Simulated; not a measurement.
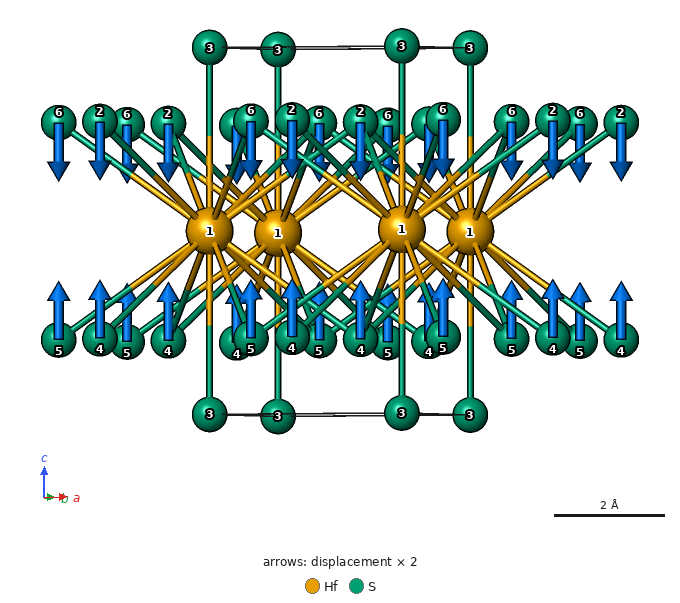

A relaxation of crystalline HfS5 (a generated structure, set up in P6/mmm) (coarse preliminary run). The starting structure is drawn; blue arrows show the displacements (the part carried along by the change of the cell is left out), magnified 2 times.

A ball-and-stick model of the cell of the calculation, seen from a free direction.

Level of theory: DFT PBE, scalar-relativistic, plane waves, PAW.

The input:
```yaml
crystal:
  lattice:
    - [4.95089562, 0.0, 0.0]
    - [-2.47544781, 4.28760138, 0.0]
    - [0.0, 0.0, 6.72059708]
  atoms:
    - { symbol: Hf, position: [0.0, 0.0, 0.5] }
    - { symbol: S, position: [0.66666667, 0.33333333, 0.79599494] }
    - { symbol: S, position: [0.0, 0.0, 0.0] }
    - { symbol: S, position: [0.66666667, 0.33333333, 0.20400506] }
    - { symbol: S, position: [0.33333333, 0.66666667, 0.20400506] }
    - { symbol: S, position: [0.33333333, 0.66666667, 0.79599494] }
basis:
  ecutwfc: 420
kpoints:
  mp_grid: { grid: [6, 6, 4] }
hamiltonian:
  xc: pbe
scf:
  occupations: { method: gaussian, width: 0.1 }
  lower_state_search: "off"
output:
  forces: true
  stress: true
  eigenvalues: true
relax:
  adjacent_minimum: "off"
  f_tol: 0.04
  max_steps: 70
  cell: { stress_tol: 0.4 }
```

Command:
```bash
dft run input.yaml --threads 1 --pin off --max-ram 2560MiB --backend cpu --events-out ev --progress --plain --runs-dir out
```

> Describe the change and its energy.

After 8 accepted moves (10 points after the start) the energy has fallen by 1167 meV per atom. Largest force component: 1.5 eV/Å at the start, 0.0052 eV/Å at the end. The pressure goes from −13.75 to 0.03 GPa. The line search rejected the trial step at point 5 of the run, counted from 0. At 1 point the geometry stayed and the basis and grid were re-selected for the new cell (energy shift of 0.3 meV per atom at most each time). The largest moves relative to the cell, 0.55 Å, are those of S2, S4, S5 and S6. S2 goes along −c. Hf stays in place. The drawn cell changes as follows: a = b 4.951 → 4.834 Å (−2.4 %), c 6.721 → 5.343 Å (−20.5 %); the volume changes by −24.2 %. Near-neighbour distances that change, for instance: S2–S4 3.979 → 2.073 Å, Hf1–S3 3.360 → 2.671 Å, S2–S4 (another image) 2.742 → 3.270 Å, Hf1–S2 3.482 → 2.977 Å. New near contacts form, among them: S2–S4 (3.98 → 2.07 Å), S5–S6 (3.98 → 2.07 Å). The space group stays P6/mmm (No. 191). Cost: 2.8 min on 1 thread of Intel(R) Xeon(R) Processor @ 2.50GHz (Skylake/Cascade Lake) (shared host), peak memory 0.46 GiB.
